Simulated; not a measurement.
System: rocksalt NaCl, space group Fm-3m, 2 atoms in the primitive cell, relaxed with r2SCAN; cubic a = 5.605 Å. Starting point: PBE, built-in PAW set, no spin polarisation, no spin-orbit coupling, 6×6×6 k mesh, 420 eV cutoff, fixed occupations. Many-body step: G0W0 with empty bands 468, screening cutoff 260 eV and frequency treatment contour deformation.

In PBE the smallest gap over these k points is 5.18 eV, with direct gaps of 5.18 eV at Γ, 7.56 eV at L and 8.18 eV at X.

Q: What does G0W0 give?

A: Over the k points that were corrected, the smallest gap goes from 5.18 eV in PBE (direct at Γ) to 8.07 eV in G0W0 (direct at Γ), a change of +2.89 eV (+56 %). Counted from the valence top, the lowest empty level moves by +2.89 eV at Γ, +2.97 eV at L and +3.27 eV at X; over the 13 points that were corrected the shifts run from +2.89 to +3.27 eV: a spread of 0.38 eV on a mean of 3.05 eV, so one scissor shift describes this level only roughly. The quasiparticle weight (renormalisation factor) lies between 0.80 and 0.86 for the top filled and first empty levels.

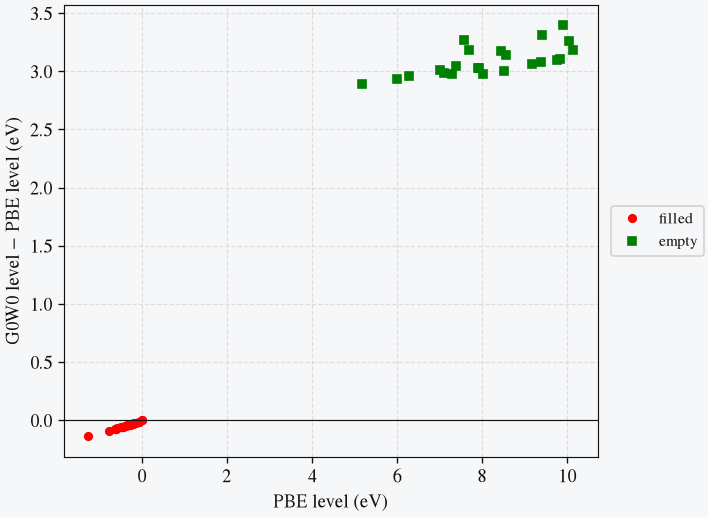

Change of each level from PBE to G0W0 against its PBE energy, both sets counted from their own valence top.

```csv
k point,PBE direct gap (eV),G0W0 direct gap (eV)
Γ,5.18,8.07
L,7.56,10.58
X,8.18,11.53
```

Bands, cutoffs and mesh are finite, so these values aren't at the basis limit.

Timing: the run behind this (2 atoms in its input) took 22 s of wall time on one NVIDIA H100 GPU, with 2 threads of AMD EPYC 7R13 (Zen 3). The host was shared, so the time is rough. The program was a development build.
